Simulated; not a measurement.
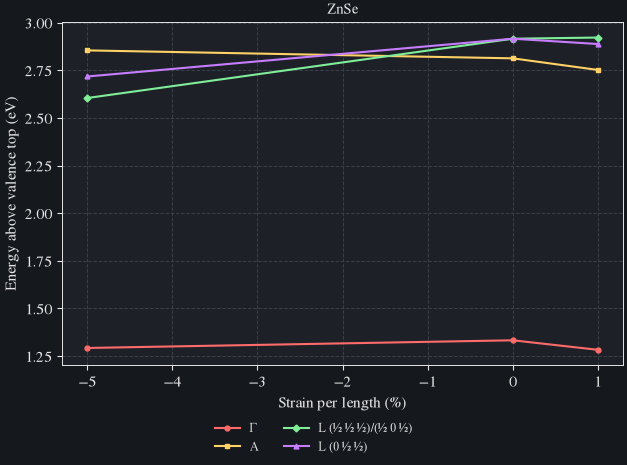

Lowest conduction level at each named k point, counted from the valence-band top at Γ.

System: wurtzite ZnSe, space group P6_3mc, 4 atoms in the cell, relaxed with r2SCAN; unstrained, a = 4.000 Å, c = 6.569 Å (hexagonal axes). The cell is strained along x with the other two lengths held, and the atoms are relaxed again with r2SCAN. Points keep the names of the unstrained cell; those that the strain makes unlike carry their reduced coordinates. Level of theory: PBE, built-in PAW set, no spin polarisation, no spin-orbit coupling, 12×12×4 k mesh, 420 eV cutoff, Fermi-Dirac smearing of 0.02 eV.

> How does the strain split the L points of the conduction band?

Unstrained, the L points are equivalent. At −5 % the lowest conduction level is 2.60 eV at L (½ ½ ½)/(½ 0 ½) and 2.72 eV at L (0 ½ ½) above the valence top, a splitting of 0.11 eV, or 23 meV for each 1 % of strain on average.

> Which of these conduction levels is lowest, and does that change?

The lowest is the one at Γ, over the whole range, so among these points the gap stays direct.

The values:
```csv
strain,Γ (eV),A (eV),L (½ ½ ½)/(½ 0 ½) (eV),L (0 ½ ½) (eV)
−5 %,1.29,2.85,2.60,2.72
0 %,1.33,2.81,2.92,2.92
+1 %,1.28,2.75,2.92,2.89
```

The strain splits the twofold valence top at Γ, and levels count from its highest part. Spin-orbit coupling is left out, which matters for Se. LDA, GGA and most meta-GGA functionals understate gaps. The usual form of ZnSe is zincblende.

Timing: 3 timed runs behind this (PBE single point; inputs of 4 atoms) needed 8.8 to 30 s of wall time each, on 2 threads of Intel Xeon Platinum 8259CL (Skylake/Cascade Lake), where recorded. Some hosts were shared with other jobs. The program was a development build.
